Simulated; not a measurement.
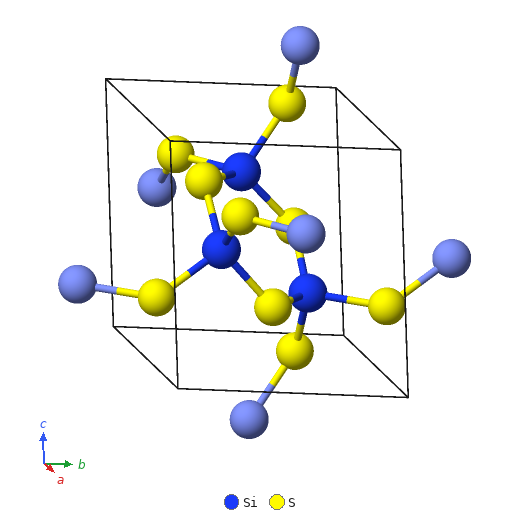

Ball-and-stick drawing of the structure, looking slightly off an axis. The frame is the simulation cell; atoms at its boundary are shown with their periodic copies. Periodic images bonded to atoms of the box are shown as well, in fainter colours.

The calculation's input:
```yaml
crystal:
  lattice:
    - [4.8944383182, 2.8258052805, 3.2952533281]
    - [-4.8944383182, 2.8258052805, 3.2952533281]
    - [0.0, -5.651610561, 3.2952533281]
  atoms:
    - { symbol: Si, position: [0.7141807152, 0.2858192848, 0.5] }
    - { symbol: Si, position: [0.5, 0.7141807152, 0.2858192848] }
    - { symbol: Si, position: [0.2858192848, 0.5, 0.7141807152] }
    - { symbol: S, position: [0.7057387093, 0.0, 0.2942612907] }
    - { symbol: S, position: [0.7226479561, 0.5, 0.2773520439] }
    - { symbol: S, position: [0.5, 0.2773520439, 0.7226479561] }
    - { symbol: S, position: [0.0, 0.2942612907, 0.7057387093] }
    - { symbol: S, position: [0.2942612907, 0.7057387093, 0.0] }
    - { symbol: S, position: [0.2773520439, 0.7226479561, 0.5] }
basis:
  ecutwfc: 420
kpoints:
  mp_grid: { grid: [6, 6, 6] }
  band_path:
    path:
      - [[0.0, 0.0, 0.0], [0.5, 0.0, 0.0], [0.5, -0.5, 0.5], [0.39330945, -0.60669055, 0.39330945]]
      - [[0.39330945, 0.39330945, 0.39330945], [0.0, 0.0, 0.0], [0.5, -0.5, 0.0]]
    npoints: 14
hamiltonian:
  xc: pbe
scf:
  occupations: { method: gaussian, width: 0.02 }
  n_extra_bands: 22
output:
  forces: true
  stress: true
  eigenvalues: true
  populations: true
  dos: { projected: true, de: 0.02, nscf_kmesh: { grid: [9, 9, 9] } }
  bader: true
  write_density: true
  write_potential: true
  elf: true
  volumetric_format: npy
```
Run as:
```sh
dft run input.yaml --threads 1 --pin off --max-ram 2560MiB --backend cpu --events-out ev --progress --plain --runs-dir out
```

The calculation used an electronic-structure code, DFT PBE, scalar-relativistic, plane waves, PAW, with E_cut = 420 eV, k-grid 6×6×6, Gaussian smearing of 0.02 eV, no spin polarisation.

What does a Bader analysis give?

Si +2.49 e; S -1.25 e.

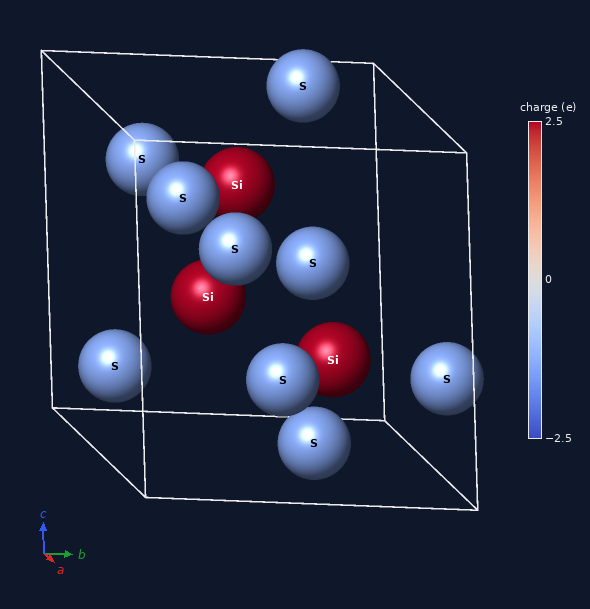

The atoms coloured by those charges.

Its origin is a structure type filled with these elements by a generator (whether the compound takes this form wasn't checked). Earlier steps of the study may have refined or changed the cell and positions. It was the input of a calculation with the program.

Cost: the PBE single point behind this (9 atoms in its input) needed 4.4 min of wall time on one thread of Arm Neoverse V2, with a peak memory of 0.84 GiB. The host was shared, so the time is rough. The program was a development build.
